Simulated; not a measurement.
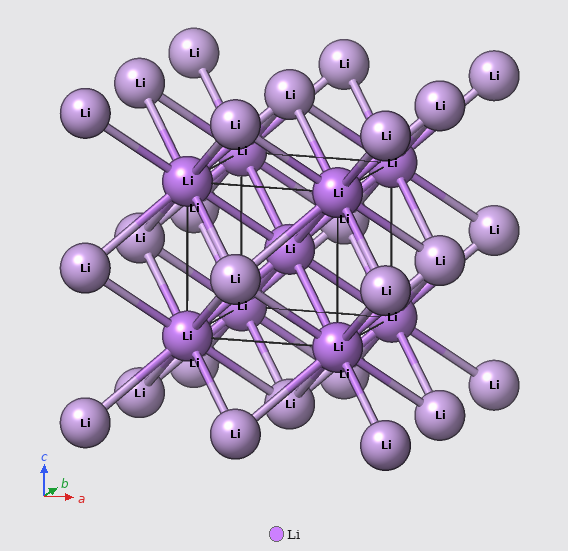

The structure above is drawn in ball-and-stick style and viewed slightly off an axis. The drawn cell (a repeat of the simulation cell) is outlined; an atom on or near a face, edge or corner is repeated at each equivalent position. Bonded atoms from the next cells complete the picture, in fainter colours.

Li, a = 3.461 Å, b = 3.422 Å, c = 3.422 Å, α = 89.96°, β = 90.09°, γ = 89.91°. Strictly the space group is I4/mmm (No. 139, within 0.01 Å). It is a distorted form of a body-centred cubic structure, space group Im-3m (No. 229) within 0.25 Å: body-centred cubic (W type). The model was built from a structure type filled with this element by a generator (whether the element takes this form wasn't checked). Earlier steps of the study may have refined or changed the cell and positions. It was the input of a calculation with the program.

This one geometry was computed with an electronic-structure code (DFT, plane waves, PAW) at three levels of theory: r2SCAN, PBEsol and PBE.

Question: How does the band gap change with the level of theory?

Answer: All levels give a metal.

Question: Collect the results in a table.

Answer:
| level | cutoff (eV) | k-mesh of the run's cell | gap (eV) | pressure (GPa) |
| --- | --- | --- | --- | --- |
| r2SCAN | 500 | 22×22×22 | metal | 0.5 |
| PBEsol | 420 | 22×22×22 | metal | 0.0 |
| PBE | 420 | 22×22×22 | metal | 0.0 |

Gaps are taken on the k-mesh, the band path or extra points of each run.

Wall time of the runs: PBE single point, 2 min; PBEsol single point, 2.1 min; r2SCAN single point, 2.7 min. They ran on one thread of Arm Neoverse V2. Launch command: `dft run input.yaml --threads 1 --pin off --max-ram 2560MiB --backend cpu --events-out ev --progress --plain --runs-dir out`. Each time covers all that its run computed. The hosts were shared, and the program was a development build.
